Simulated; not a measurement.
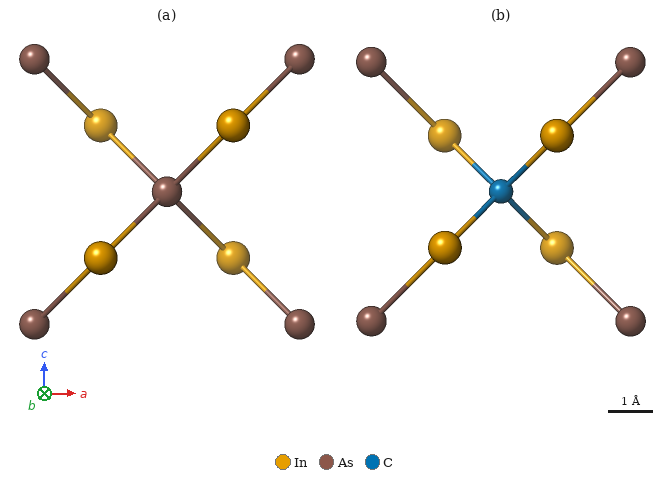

Left: perfect InAs. Right: the same region with one point defect, after relaxing the atoms in a supercell of 64 sites. The picture is a ball-and-stick view of the atoms within 4.6 Å of one point, in a slice 4.2 Å thick across the line of sight, seen along the b axis.

All numbers below come from DFT, PBEsol, PAW, plane waves. (plane-wave cutoff 420 eV; k-point mesh 1 × 1 × 1; mesh shifted by (0.25, 0.25, 0.25); no spin polarisation) Fermi-Dirac smearing of 0.01 eV. A uniform background neutralises the charged cell. The axes drawn are those of the host's conventional cell.

**What kind of defect was made?**

An arsenic atom is replaced by carbon.

The charge state of the cell is −1.

**What does the relaxation do around it?**

In the host the As atom has 4 In at 2.64 Å; the C atom ends with 4 In at 2.23 Å. Of the host's atoms, an indium atom moves furthest from its site, by 0.41 Å.

Limits of the set-up: the cell is charged, on a uniform background, and energies carry no finite-size correction.

Cost: the PBEsol relaxation behind this (64 atoms in its input) took 12 s (wall time) on one NVIDIA GB300 GPU, with 8 threads of Arm Neoverse V2. The command was `dft run in.yaml --threads 8 --pin off --max-ram 118750MiB --runs-dir r --events-out ev --progress --plain --backend cuda --devices 0,`. The machine was shared, and the program was a development build.
